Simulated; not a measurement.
```
In Sb
1.0
     3.14833    3.14833    0.00000
    -3.14833    3.14833    0.00000
     0.00000    0.00000    6.81984
In Sb
2 2
Cartesian
  0.0000 0.0000 0.0000
  0.0000 3.1483 3.4099
  1.5742 1.5742 1.7050
  -1.5742 1.5742 5.1149
```

Space group I-4m2; started from the zincblende prototype, which need not be the ambient phase; changed on purpose from its base cell (epitaxial xy strain -4.0%).

Method: DFT, r2SCAN, plane waves, PAW.

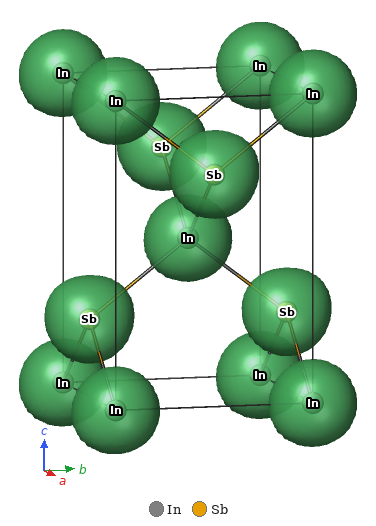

InSb. Isosurface of the valence pseudo-density at 0.6 e/Å³ (green), seen slightly off an axis. Sticks mark near contacts.

**Which contacts does the surface bridge?**

At this value the density breaks into separate islands; it holds about 70 % of the electrons treated as valence (semicore included). It bridges none of the near contacts. It is pinched off along the shortest In–Sb (2.80 Å) contacts. On the grid the lowest density along these lines, outside the cores, is 0.36 e/Å³ (In–Sb, 2.80 Å).

The r2SCAN single point behind this (2 atoms in its input) took 4.1 s of wall time on 2 threads of AMD EPYC 7R13 (Zen 3), with a peak memory of 0.78 GiB. The host was shared, so the time is rough. The program was a development build.
